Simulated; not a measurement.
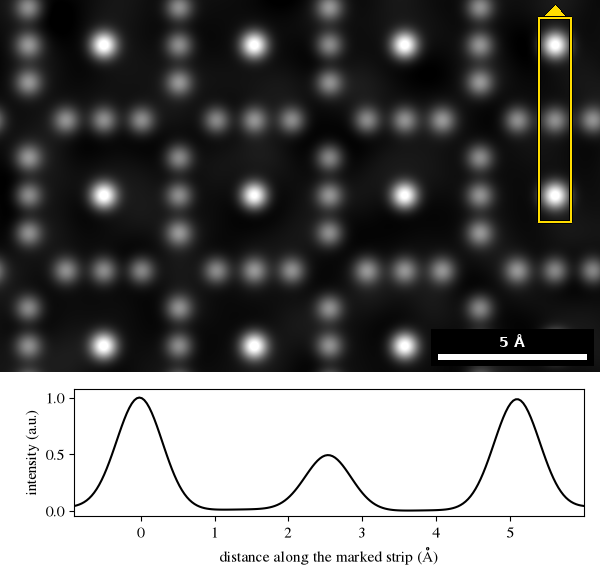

Dark-field STEM-like image of Mo (Pm-3n, No. 223) along [001]. The image is simulated as a sum over atoms of Z^1.8, blurred by a 0.73 Å probe (no channelling). The speckle of an amorphous layer was added. Structure: the input geometry of an electronic-structure calculation (not necessarily at equilibrium); the starting structure was generated, so it need not be a known form of this composition.

```yaml
crystal:
  lattice:
    - [5.10688, 0.00000, 0.00000]
    - [0.00000, 5.10688, 0.00000]
    - [0.00000, 0.00000, 5.10688]
  atoms:
    - { symbol: Mo, position: [0.00000, 0.00000, 0.00000] }
    - { symbol: Mo, position: [0.50000, 0.50000, 0.50000] }
    - { symbol: Mo, position: [0.25000, 0.00000, 0.50000] }
    - { symbol: Mo, position: [0.75000, 0.00000, 0.50000] }
    - { symbol: Mo, position: [0.50000, 0.25000, 0.00000] }
    - { symbol: Mo, position: [0.50000, 0.75000, 0.00000] }
    - { symbol: Mo, position: [0.00000, 0.50000, 0.25000] }
    - { symbol: Mo, position: [0.00000, 0.50000, 0.75000] }
```

The curve is the intensity along the marked strip, in the direction of its arrowhead, with zero distance at the first column. Brightness is counted from the darkest point of the image.

Question: Assign the peaks of the line profile.

Answer:
```
position (Å)  atoms per repeat along the beam  height (% of the highest)
         0.0                             2 Mo                        100
         2.6                             1 Mo                         50
         5.1                             2 Mo                        100
```

The run behind this (8 atoms in its input) took 2.6 s (wall time) on 4 threads of Arm Neoverse V2, with a peak memory of 0.55 GiB. Launch command: `dft run input.yaml --threads 4 --pin off --max-ram 8192MiB --backend cpu --events-out ev --progress --plain --runs-dir out`. The host was shared with other jobs. The program was a development build.
